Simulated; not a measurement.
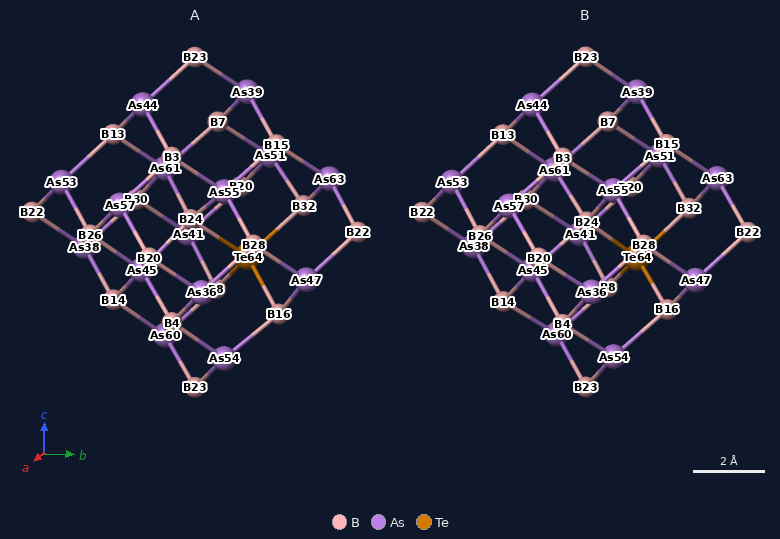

Two geometries of a defect cell of composition B$_{32}$As$_{31}$Te, drawn at one scale. One is the start of a relaxation, the other its converged end. A ball-and-stick model of the atoms within 5.0 Å of the atom that moves most (axes of the cell of the calculation (origin shifted)), seen slightly off an axis.

These are results of DFT, PBEsol, PAW, plane waves, not measurements. Settings: plane-wave cutoff 420 eV; k-point mesh 1 × 1 × 1; mesh shifted by (0.25, 0.25, 0.25); collinear spin; atoms relaxed in a fixed cell; force threshold 0.03 eV/Å; at most 80 steps.

Which of the two is the end point?

Answer. Structure A is the relaxed one. Over 6 geometry steps the energy falls by 1.482 eV per cell of the calculation. The largest force component goes from 2.4 to 0.011 eV/Å. The largest move is that of B24, 0.20 Å roughly along [1 −2 1]. Largest moves by element: B 0.20 Å, As 0.07 Å, Te 0.03 Å. The lattice vectors keep their values. Some distances before and after: B24–Te64 2.032 → 2.222 Å, B16–Te64 2.067 → 2.221 Å, B8–Te64 2.096 → 2.232 Å, B32–Te64 2.099 → 2.221 Å. Among the angles between lasting bonds that change: As55–B24–Te64 112.5° → 104.5°, B3–As55–B24 111.8° → 104.7°, As45–B24–As61 106.2° → 113.2°.

The run behind this (64 atoms in its input, 3 SCF iterations) took 6.6 s of wall time on one NVIDIA GB200 GPU, with 8 threads of Arm Neoverse V2. The command was `dft run in.yaml --threads 8 --pin off --max-ram 118750MiB --runs-dir r --events-out ev --progress --plain --backend cuda --devices 0, --max-vram 170GiB`. The host was shared, so the time is rough. The program was a development build.
